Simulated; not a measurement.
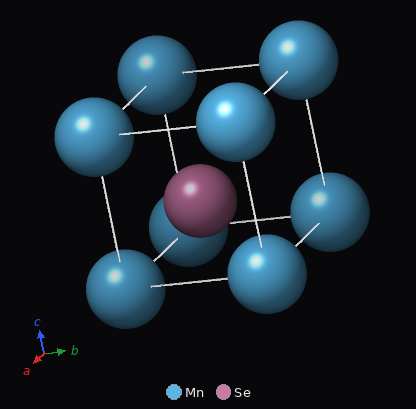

A spheres-only rendering, viewed slightly off an axis. The simulation cell is drawn as a box.

```yaml
crystal:
  lattice:
    - [0.00000, 3.01044, 3.01044]
    - [3.01044, 0.00000, 3.01044]
    - [3.01044, 3.01044, 0.00000]
  atoms:
    - { symbol: Mn, position: [0.00000, 0.00000, 0.00000] }
    - { symbol: Se, position: [0.25000, 0.25000, 0.25000] }
```

Level of theory and settings: DFT, PAW plane waves, PBE, plane-wave cutoff 420 eV, a 5×5×5 grid in reciprocal space, Fermi-Dirac smearing of 0.1 eV, collinear spins. The state is ferromagnetic.

### Predict the Bader charges.

Mn +1.05 e; Se -1.05 e.

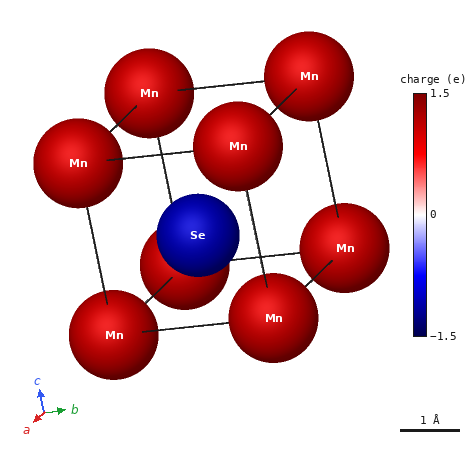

The atoms coloured by those charges.

Where the cell comes from: a generated cell, made by putting these elements into a known structure type (the compound may or may not exist in this form). No relaxation was applied. The program was used for an electronic-structure calculation on it.

The run behind this (2 atoms in its input) took 20 s on one thread (processor not recorded). The program was a development build.
